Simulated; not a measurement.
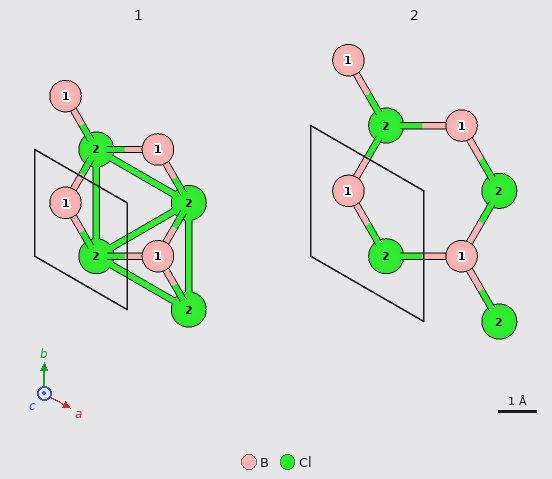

Two geometries of a crystal of BCl (a generated structure, set up in P-6m2), drawn at one scale. One is the start of a relaxation, the other its converged end. Style: ball-and-stick. Shown: the cell of the calculation, repeated 2 × 2 × 1 with one cell outlined, along the c axis.

Computed with an electronic-structure code, DFT PBE, scalar-relativistic, plane waves, PAW. (plane-wave cutoff 420 eV; k-point mesh 24 × 24 × 12; occupations gaussian; smearing width 0.1 eV; no spin polarisation; cell and atoms relaxed; force threshold 0.01 eV/Å; at most 80 steps)

> Which of the two is the end point?

Structure 2 is the relaxed one. The atoms keep their places relative to the cell (all moves are under 0.005 Å). Cell: a = b 2.879 → 3.524 Å (+22.4 %), c 4.664 → 3.409 Å (−26.9 %). Volume +9.5 %. Among the contacts that change: Cl2–Cl2 2.879 → 3.524 Å, B1–Cl2 2.864 → 2.654 Å. The space group stays P-6m2 (No. 187). After 10 accepted moves (12 points after the start) the energy has fallen by 498 meV per atom. All forces vanish by symmetry, so only the cell relaxes. Pressure: −1.11 GPa at the start and −0.01 GPa at the end. At 2 points the geometry stayed and the basis and grid were re-selected for the new cell (energy shift of 7.1 meV per atom at most each time).

Cost: the PBE cell relaxation behind this (2 atoms in its input) took 2.9 min of wall time on one thread of Intel Xeon at 2.7 GHz, with a peak memory of 0.52 GiB. The command was `dft run input.yaml --threads 1 --pin off --max-ram 2560MiB --backend cpu --events-out ev --progress --plain --runs-dir out`. The host was shared, and the program was a development build.
